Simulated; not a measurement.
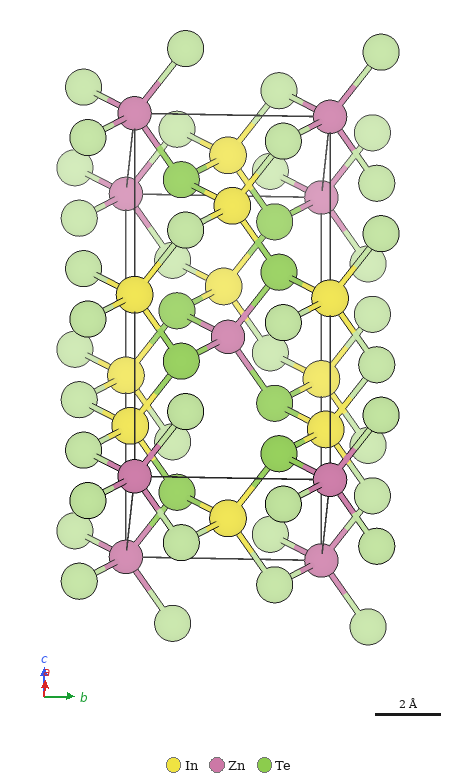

**Figure 1.** The structure as given in the input (ball-and-stick view of the cell 2 times as large as that of the calculation, set on its symmetry axes, seen at an oblique angle; neighbours outside the cell are drawn fainter). Near neighbours in the crystal (not all of them lie inside the picture): In has 4 Te at 2.66 Å; Zn has 4 Te at 2.66 Å; Te has 2 In at 2.66 Å and 1 Zn at 2.66 Å.

# Single-point calculation, with input and output: ZnIn2Te4

The run: single-point calculation of ZnIn2Te4 (I-4, 7 atoms in the cell). Method and program: DFT, PBEsol, plane waves, PAW, no spin polarisation.

The structure is a generated one, with these elements put on the sites of a known structure type; it need not be a known phase. Figures and captions count atoms from 1; the log counts them from 0 in places.

## Input
```yaml
crystal:
  lattice:
    - [0.0, 6.109208, 0.0]
    - [6.109208, 0.0, 0.0]
    - [3.054604, 3.054604, -6.221767]
  atoms:
    - { symbol: In, position: [0.5, 0.5, 0.0] }
    - { symbol: Zn, position: [0.0, 0.0, 0.0] }
    - { symbol: In, position: [0.75, 0.25, 0.5] }
    - { symbol: Te, position: [0.375, 0.375, 0.75] }
    - { symbol: Te, position: [0.625, 0.125, 0.25] }
    - { symbol: Te, position: [0.875, 0.875, 0.75] }
    - { symbol: Te, position: [0.125, 0.625, 0.25] }
  symmetry: { tolerance: 0.0003 }
kpoints:
  mp_grid: { grid: [4, 4, 4], shift: [0, 0, 0] }
scf:
  occupations: { method: fermi_dirac }
hamiltonian:
  pseudopotentials: { kind: paw }
  xc: pbesol
basis:
  ecutwfc: 420
output:
  forces: true
  stress: true
  eigenvalues: true
```

Machine: 1 thread of Arm Neoverse V1, 24 GiB of memory available, shared host.

Run as:
```bash
dft run input.yaml --threads 1 --pin off --max-ram 2560MiB --backend cpu --events-out ev --progress --plain --runs-dir out
```

## The program's output
```
Engine: dft, aarch64-unknown-linux-gnu
Pseudopotentials: kind: paw
Pseudopotential: In, paw, valence charge 13, recommended cutoff 420 eV (normal), In.paw
Pseudopotential: Zn, paw, valence charge 12, recommended cutoff 420 eV (normal), Zn.paw
Pseudopotential: Te, paw, valence charge 16, recommended cutoff 420 eV (normal), Te.paw
Functional definition: PBEsol
  exchange = pbesol_x
  correlation = pbesol_c
Crystal: 7 atoms, lattice volume = 232.211 Å³
Basis set: ecut = 420 eV, 4549 PW (Γ), exchange–correlation on 90×90×108 points (8 copies of the dense FFT grid, shifted against one another)
Bands: 62, of which v1, the nominal top of the filled ones, is band 51 counted from 1 (50 counted from 0)
Symmetry: 4 space group operations
Space group: I-4 (ITA 82), of the structure as read, at distance tolerance 1.8e-3 Å
k-points: 14 of 64 (time reversal used)
Non-local potential: In, projectors of the file, l = 0: 2, l = 1: 2, l = 2: 2, l = 3: 2
Non-local potential: Zn, projectors of the file, l = 0: 2, l = 1: 2, l = 2: 3, l = 3: 1
Non-local potential: Te, projectors of the file, l = 0: 2, l = 1: 2, l = 2: 2, l = 3: 2
PAW form: soft (Blöchl's): semilocal exchange-correlation on the pseudo side does not see the compensation charge
PAW frozen core: In, regenerated for the run's functional, and the local potential with it (the file was generated under x = pbe(κ = 0.804, μ = 0.2195149727645171), c = pbe(β = 0.06672455060314922))
PAW frozen core: Zn, regenerated for the run's functional, and the local potential with it (the file was generated under x = pbe(κ = 0.804, μ = 0.2195149727645171), c = pbe(β = 0.06672455060314922))
PAW frozen core: Te, regenerated for the run's functional, and the local potential with it (the file was generated under x = pbe(κ = 0.804, μ = 0.2195149727645171), c = pbe(β = 0.06672455060314922))
PAW one-centre angular grid: In, 590 points (default); XC on 64 Gauss nodes
PAW one-centre angular grid: Zn, 590 points (default); XC on 64 Gauss nodes
PAW one-centre angular grid: Te, 590 points (default); XC on 64 Gauss nodes
Initial density: superposition of atomic densities (neutral atoms: chi_scale 0, normalization atom), corrected by the library's trained network
Initial wavefunctions: pseudopotential atomic-orbital guess
Functional: x = pbesol(κ = 0.804, μ = 0.12345679012345678), c = pbesol(β = 0.046)
SCF iter   1: F=—  HF=-41939.209427 eV  |F-HF|=—  |Δ(HF+E_count)|=         —  Δρ=2.84e-3  dr2=1.73e-2  ethr=1.77e-3  ⟨swp⟩=8.1  Hψ=3829  notcnv=0  defer=2
preconditioner: auto → Resta (q_TF=auto, 2.379 Å⁻¹)  ε∞=3.4  [insulator: Δε(μ)=1.110 eV  Ē_g=12.361 eV  σ=0.100 eV  W_gap=0.99  n_scr=60 (ndim 8)  ℏωp=19.2 eV  f_vac=0.104  D(μ)=0.01/eV (n_scr^D=0)  ε∞_Penn≈3.4]
SCF iter   2: F=—  HF=-41939.202822 eV  |F-HF|=—  |Δ(HF+E_count)|=   6.61e-3  Δρ=1.26e-3  dr2=4.53e-3  ethr=1.70e-5  ⟨swp⟩=2.0  Hψ=1442  notcnv=0  defer=2
SCF iter   3: F=—  HF=-41939.202632 eV  |F-HF|=—  |Δ(HF+E_count)|=   1.91e-4  Δρ=8.44e-4  dr2=1.28e-3  ethr=4.44e-6  ⟨swp⟩=3.0  Hψ=1596  notcnv=0
automatic band count: iteration 3 solves 61 bands in place of 62: the levels show a gap, and the empty bands left out lie too high to hold charge; the band table lists the bands solved (type scf.n_extra_bands for more)
SCF iter   4: F=—  HF=-41939.202244 eV  |F-HF|=—  |Δ(HF+E_count)|=   3.88e-4  Δρ=2.23e-4  dr2=1.43e-4  ethr=1.25e-6  ⟨swp⟩=2.0  Hψ=1062  notcnv=0
SCF iter   5: F=—  HF=-41939.202303 eV  |F-HF|=—  |Δ(HF+E_count)|=   5.92e-5  Δρ=1.12e-4  dr2=4.50e-5  ethr=1.41e-7  ⟨swp⟩=2.0  Hψ=1553  notcnv=0
SCF iter   6: F=—  HF=-41939.202301 eV  |F-HF|=—  |Δ(HF+E_count)|=   1.67e-6  Δρ=2.89e-5  dr2=2.61e-6  ethr=4.41e-8  ⟨swp⟩=2.0  Hψ=1133  notcnv=0
SCF iter   7: F=—  HF=-41939.202305 eV  |F-HF|=—  |Δ(HF+E_count)|=   3.64e-6  Δρ=7.00e-6  dr2=1.18e-7  ethr=2.56e-9  ⟨swp⟩=2.0  Hψ=1135  notcnv=0
SCF iter   8: F=-41939.202305 eV  HF=-41939.202305 eV  |F-HF|=1.40e-8  |Δ(HF+E_count)|=   2.26e-7  Δρ=2.38e-6  dr2=1.48e-8  ethr=9.80e-11  ⟨swp⟩=9.4  Hψ=3569  notcnv=0
SCF 1 converged in 8 iterations: F = -41939.202305 eV  dr2 = 1.48e-8
  greatest PAW one-centre occupation: 0.998 electrons in one spin orbital (limit 2), on the Te atom at site 5 (counted from 0), in its partial waves of l = 2
SCF converged after 8 iterations
Free energy (F): -41939.202305 eV
Harris-Foulkes:  -41939.202305 eV  (|F-HF|=1.40e-8)
Internal energy: -41939.201861 eV  (E = F + TS)
E sigma→0 (E₀):  -41939.202083 eV
Entropy (-TS):   -0.000444 eV (-0.063 meV/atom)
Fermi energy:    7.401245 eV
--- Per-component energies (eV) ---
  E_band       = -1259.490635
  E_kinetic    = 1348.683513
  E_local      = -10765.360409  (includes V_loc(G=0)·N_el)
  E_nonlocal   = 122.884916
  E_hartree    = 5616.681276
  E_xc         = -1057.999772
  E_vxc        = -671.523778  (∫ρ·V_xc dr)
  E_paw        = -28300.847793  (= ΣΔE_a)
  E_vpaw       = -2527.540584  (= ΣTr[D̂ρ^β])
  E_aug_tail   = -0.001051  (compensation charges beyond the density's cutoff)
  E_ewald      = -8906.010961
  E_core_change = 2.768421  (= ΣΔE_core)
  E_smearing   = -0.000444  (= −TS)
  E_closure    = -0.000000  (closes the sum)
  Σ components = -41939.202305   (vs F -41939.202305, Δ=0.00e0)
--- Forces (eV/Å), atoms counted from 1 ---
  atom   1  In    -0.00000000    -0.00000000     0.00000000
  atom   2  Zn     0.00000000     0.00000000     0.00000000
  atom   3  In     0.00000000    -0.00000000     0.00000000
  atom   4  Te     0.17415633    -1.55478469     0.19666620
  atom   5  Te    -1.55478469    -0.17415633    -0.19666620
  atom   6  Te    -0.17415633     1.55478469     0.19666620
  atom   7  Te     1.55478469     0.17415633    -0.19666620
  max |Σ_I F_I| component: 5.55e-17 eV/Å
--- Stress (GPa, compression-positive) ---
        4.684304      -0.000000      -0.000000
        0.000000       4.684304       0.000000
       -0.000000       0.000000       4.222819
  P = ⅓ Tr σ = 4.5305 GPa (45.305 kbar)
--- Band table (eV; the first three rows and the last of 14) ---
  k-point 0: bands = ["-29.3996", "-29.3992", "-29.3984", "-29.3984", "-29.3950", "-29.3947", "-29.3942", "-29.3942", "-29.2951", "-29.2948", "-29.2944", "-29.2944", "-29.2604", "-29.2604", "-29.2600", "-29.2600", "-29.2400", "-29.2399", "-29.2391", "-29.2391", "-7.9103", "-7.9103", "-7.8940", "-7.7772", "-7.7562", "-7.7562", "-7.6923", "-7.6747", "-7.6656", "-7.6216", "-5.1882", "-3.5601", "-3.4867", "-3.4867", "-0.0260", "0.0724", "0.0843", "0.0843", "0.1054", "0.4363", "1.3871", "3.5339", "3.7059", "3.7059", "3.8339", "4.0627", "4.9797", "4.9797", "6.6566", "6.7660", "6.7660", "7.8871", "8.9916", "9.3880", "10.7327", "10.7327", "10.7938", "11.1297", "11.3398", "11.3398", "12.4953"]
  k-point 1: bands = ["-29.3997", "-29.3992", "-29.3984", "-29.3984", "-29.3950", "-29.3946", "-29.3942", "-29.3942", "-29.2951", "-29.2948", "-29.2944", "-29.2944", "-29.2606", "-29.2602", "-29.2600", "-29.2600", "-29.2403", "-29.2395", "-29.2391", "-29.2391", "-7.9137", "-7.9137", "-7.8794", "-7.7967", "-7.7517", "-7.7517", "-7.6943", "-7.6746", "-7.6654", "-7.6203", "-5.0101", "-3.8898", "-3.4973", "-3.4973", "-0.0412", "0.0643", "0.0772", "0.0772", "0.1029", "0.7926", "1.3795", "3.4168", "3.8273", "3.9071", "3.9071", "4.6050", "5.0858", "5.0858", "5.6534", "6.4104", "6.4104", "8.7618", "9.1369", "9.3500", "9.5586", "9.6855", "9.6855", "10.6567", "12.0385", "12.0385", "12.2332"]
  k-point 2: bands = ["-29.3998", "-29.3991", "-29.3984", "-29.3984", "-29.3950", "-29.3945", "-29.3942", "-29.3942", "-29.2951", "-29.2948", "-29.2944", "-29.2944", "-29.2607", "-29.2601", "-29.2600", "-29.2600", "-29.2405", "-29.2394", "-29.2391", "-29.2391", "-7.9168", "-7.9168", "-7.8473", "-7.8337", "-7.7473", "-7.7473", "-7.6959", "-7.6759", "-7.6639", "-7.6193", "-4.5927", "-4.4395", "-3.5078", "-3.5078", "-0.0403", "0.0548", "0.0703", "0.0703", "0.1005", "0.9711", "1.6167", "3.1806", "4.1340", "4.1662", "4.1662", "4.9614", "4.9760", "5.1860", "5.1860", "6.0528", "6.0528", "8.6537", "8.7722", "9.0095", "9.0095", "9.3498", "9.6867", "10.7354", "12.0221", "13.0695", "13.0695"]
  k-point 13: bands = ["-29.3993", "-29.3989", "-29.3988", "-29.3987", "-29.3949", "-29.3946", "-29.3944", "-29.3942", "-29.2949", "-29.2948", "-29.2946", "-29.2945", "-29.2605", "-29.2603", "-29.2601", "-29.2599", "-29.2397", "-29.2396", "-29.2395", "-29.2393", "-7.9142", "-7.9027", "-7.8644", "-7.8189", "-7.7768", "-7.7611", "-7.6890", "-7.6675", "-7.6650", "-7.6212", "-4.2434", "-4.2316", "-3.8262", "-3.6874", "-0.0077", "0.0462", "0.0683", "0.0844", "0.1137", "1.0827", "1.1985", "1.8248", "3.2630", "4.5249", "4.7049", "5.0892", "5.1428", "5.6198", "5.6367", "6.3846", "6.4067", "8.8086", "8.9735", "9.1666", "10.9919", "11.0473", "11.2013", "11.6206", "11.8013", "12.2091", "12.3132"]
```

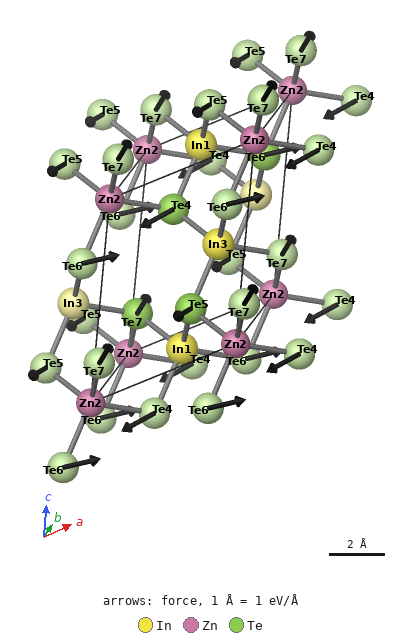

**Figure 2.** Forces on the atoms as black arrows (ball-and-stick view of the cell of the calculation, seen slightly off an axis; neighbours outside the cell are drawn fainter; atoms are numbered from 1 in the order of the input). The largest act on all 4 Te atoms (1.58 eV/Å). The geometry is not a stationary point of this energy.

## Key numbers

```tsv
quantity	value
outcome	converged
space group (tolerance 0.01 Å)	I-4 (82)
electrons treated	102
free energy	−41939.2023 eV
Fermi energy	7.401 eV
pressure	4.53 GPa
largest force (length of the vector)	1.577 eV/Å
wall time	18 s
peak memory	0.51 GiB
```

## Notes

Settings chosen away from the usual ones: magnetization removed.
